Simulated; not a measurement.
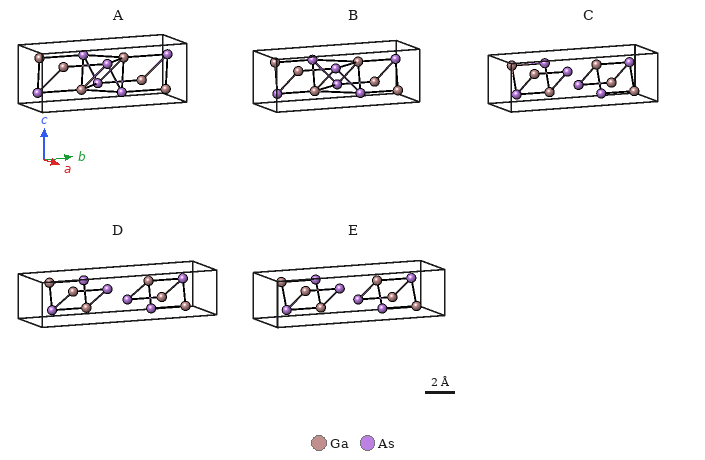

5 geometries from one relaxation of crystalline GaAs (built on the CrB type) (coarse preliminary run), in shuffled order. Style: ball-and-stick. Shown: the conventional cell (2 times the calculation's cell), slightly off an axis. Lengths and directions refer to the drawn axes.

Case: CrB type (Cmcm, No. 63).

These are results of DFT r2SCAN, scalar-relativistic, plane waves, PAW, not measurements. (plane-wave cutoff 500 eV; k-point mesh 4 × 4 × 4; occupations gaussian; smearing width 0.1 eV; no spin polarisation; cell and atoms relaxed; force threshold 0.04 eV/Å; at most 70 steps)

Put them in the order of the run, from the start to the converged end.

A, B, C, E, D. They are steps 0, 3, 7, 10, 16, at +440 meV per atom, +174 meV per atom, +101 meV per atom, +26.7 meV per atom relative to the last. The largest moves relative to the cell, 1.00 Å, are those of As atoms. By element the largest moves are As 1.00 Å, Ga 0.42 Å. The volume changes by −9.0 %, with a 4.159 → 4.102 Å (−1.4 %), b 10.975 → 13.266 Å (+20.9 %), c 4.131 → 3.154 Å (−23.6 %). Among the contacts that change: As–Ga 2.992 → 4.515 Å, As–As 2.339 → 3.678 Å, As–As 4.131 → 3.154 Å, As–Ga 3.336 → 2.610 Å. Near contacts open, among them: As–As (2.34 → 3.68 Å). The space group stays Cmcm (No. 63). After 13 accepted moves (16 points after the start) the energy has fallen by 440 meV per atom. The largest force component goes from 2.6 to 0.012 eV/Å. Pressure: 3.95 GPa at the start and 0.06 GPa at the end. The line search rejected the trial steps at points 4, 12 of the run, counted from 0. The SCF was repeated once at an unchanged geometry on a basis and grid sized afresh for the cell, which shifted the energy by 0.8 meV per atom at most.

Limits of the set-up: the k-point mesh may be coarse for a cell with partly filled bands.

A run of the r2SCAN cell relaxation behind this (4 atoms in its input) needed 4.9 min of wall time on one thread of Arm Neoverse V2, with a peak memory of 0.72 GiB. The command was `dft run input.yaml --threads 1 --pin off --max-ram 3072MiB --backend cpu --events-out ev --progress --plain --runs-dir out`. The host was shared, so the time is rough. The program was a development build.
